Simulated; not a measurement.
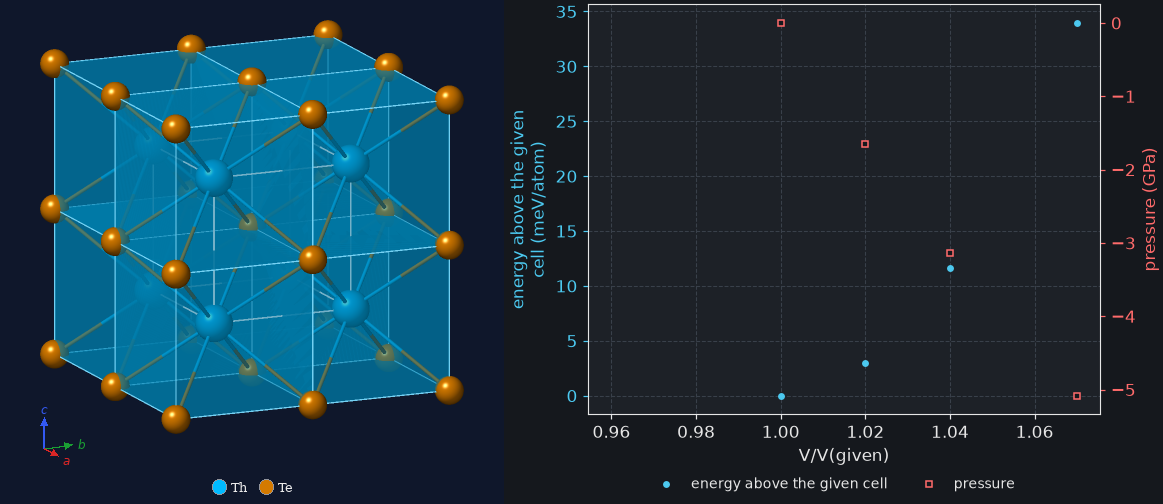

The picture above shows the energy above the given cell and pressure against V/V(given) for ThTe, space group Pm-3m (No. 221) (cell built by us, not taken from a database). The conventional cell is drawn beside the plot.

Cell as given: a = 3.861 Å, b = 3.861 Å, c = 3.861 Å, α = 90.00°, β = 90.00°, γ = 90.00°; 2 atoms.

How it was computed, with an electronic-structure code: plane-wave density functional theory, PAW datasets, Gaussian smearing 0.05 eV: equation of state, the given cell scaled in volume with shape and atoms relaxed at each volume (as far as symmetry leaves them free); third-order Birch-Murnaghan fit. Level: r2SCAN, no spin polarisation.

| setting | value |
| --- | --- |
| PAW set | soft_2 |
| wave cutoff | 500 eV |
| k mesh | 10×10×10 |
| symmetry use | detected |

V(given) is 28.79 Å³/atom.

The points at V/V(given) 0.96 and 0.98 are left out of the plot. What values does the calculation give there?

| V/V(given) | energy above the given cell (meV/atom) | pressure (GPa) |
| --- | --- | --- |
| 0.96 | 13.45 | 3.873 |
| 0.98 | 3.24 | 1.834 |

Cost: 6 of the runs behind this (r2SCAN single point; inputs of 2 atoms) took 6.4 to 25 s of wall time each (median 6.9 s), on 2 threads (processor not recorded). The program was a development build.
